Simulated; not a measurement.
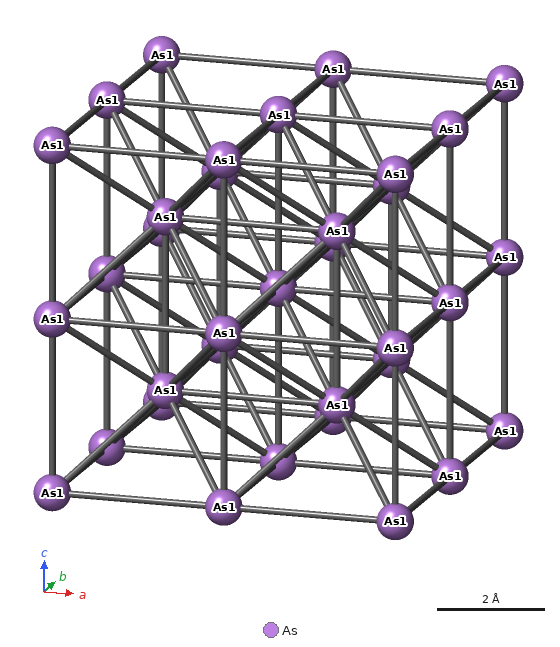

This is a crystal of As (a generated structure, set up in Im-3m). A ball-and-stick model of the conventional cell (2 times the calculation's cell), repeated 2 × 2 × 2 with one cell outlined, seen slightly off an axis. Lengths and directions refer to the drawn axes.

The calculation used DFT, PBE, PAW with the program's default frozen-core files, scalar-relativistic. (plane-wave cutoff 420 eV; k-point mesh 16 × 16 × 16; occupations fermi dirac; smearing width 0.05 eV; no spin polarisation)

The variant: All lengths are scaled by +0.7 % (volume +2.0 %), the atoms keeping their fractional coordinates. No relaxation follows.

Q: Predict the response.

A: The energy rises by 1.7 meV per atom. Pressure: 0.0 GPa before, −1.5 GPa after. All forces vanish by symmetry. Among the bonded contacts that change: As–As 3.368 → 3.390 Å, As–As 2.917 → 2.936 Å. The space group stays Im-3m (No. 229).

Of two timed runs behind this, the shorter took 3.2 s of wall time and the longer 14 s, on one thread (processor not recorded). The program was a development build.
